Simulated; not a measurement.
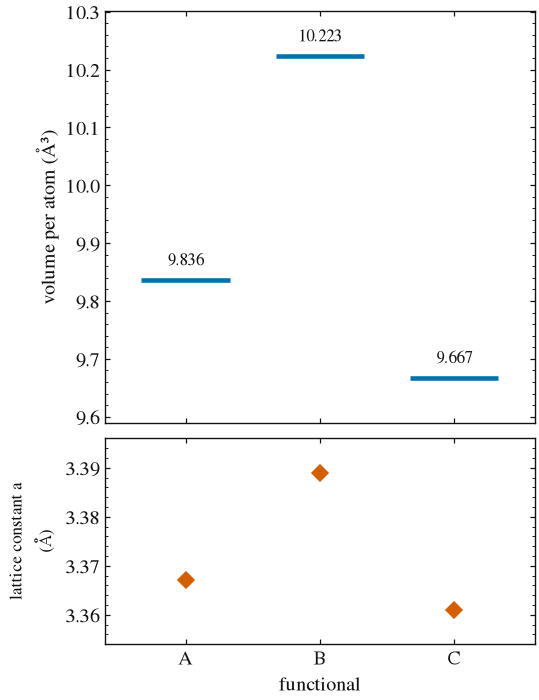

The plot gives the computed volume per atom by functional, with the lattice constant a below, for TiO₂. The labels are replaced by letters. In alphabetical order the cases are: PBE; PBEsol; r2SCAN.

Calculation: relaxed lattice of one prototype by several density functionals, zero stress, symmetry kept, spin-unpolarised plane waves.

prototype tetragonal host; atoms in cell 6; periodic directions 3.

Which letter stands for which functional?

Answer. A: r2SCAN (9.8 Å³); B: PBE (10.2 Å³); C: PBEsol (9.7 Å³).

Run times: 3 timed runs behind this (inputs of 6 atoms) took 16 to 21 s of wall time each, on 2 threads of AMD EPYC 7R13 (Zen 3). The machines were shared with other jobs. The program was a development build.
